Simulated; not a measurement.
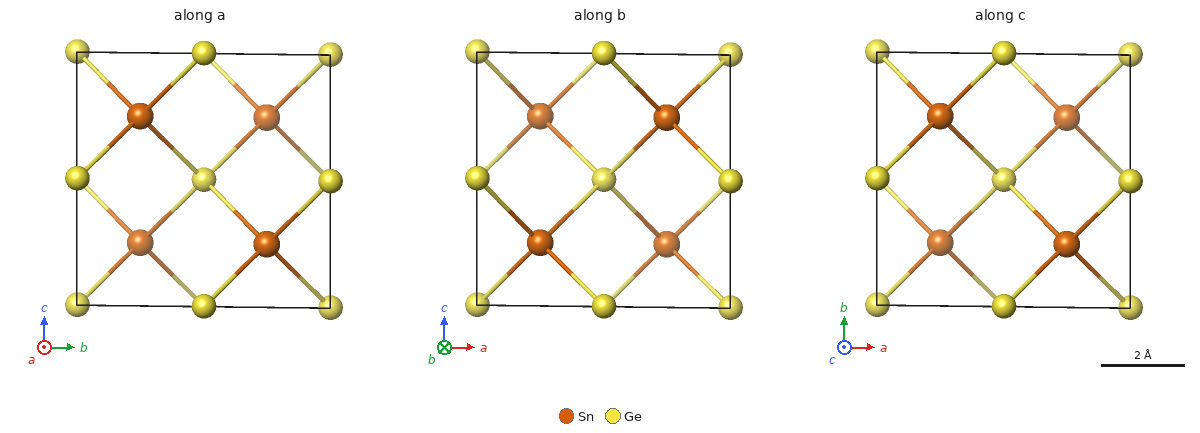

Ball-and-stick representation of a periodic structure, projected along the a axis, along the b axis and along the c axis. The drawn cell (a repeat of the simulation cell) is outlined; an atom on or near a face, edge or corner is repeated at each equivalent position.

Lattice parameters: a = 6.1639 Å, b = 6.1639 Å, c = 6.1639 Å, α = 90.669°, β = 90.669°, γ = 90.669°.

Q: Put the structure into a CIF in P1 with every atom of the cell, with free fractional coordinates to two decimals.

A:
```cif
data_structure
_symmetry_space_group_name_H-M 'P 1'
_symmetry_Int_Tables_number 1
_cell_length_a 6.1639
_cell_length_b 6.1639
_cell_length_c 6.1639
_cell_angle_alpha 90.669
_cell_angle_beta 90.669
_cell_angle_gamma 90.669
_cell_volume 234.15
loop_
_atom_site_label
_atom_site_type_symbol
_atom_site_fract_x
_atom_site_fract_y
_atom_site_fract_z
_atom_site_occupancy
Sn1 Sn 0.25 0.25 0.25 1
Sn2 Sn 0.75 0.75 0.25 1
Sn3 Sn 0.75 0.25 0.75 1
Ge1 Ge 0.50 0.00 0.00 1
Sn4 Sn 0.25 0.75 0.75 1
Ge2 Ge 0.00 0.50 0.00 1
Ge3 Ge 0.00 0.00 0.50 1
Ge4 Ge 0.50 0.50 0.50 1
```

The model was built from a structure type filled with these elements by a generator (whether the compound takes this form wasn't checked). The cell was then strained or its atoms displaced on purpose. It was run through an electronic-structure code as a DFT input.

Cost: the r2SCAN single point behind this (2 atoms in its input) took 2.4 s (wall time) on 4 threads (processor not recorded). The command was `dft run input.yaml --threads 4 --pin off --max-ram 3686MiB --backend cpu --events-out ev --progress --plain --runs-dir out`. The program was a development build.
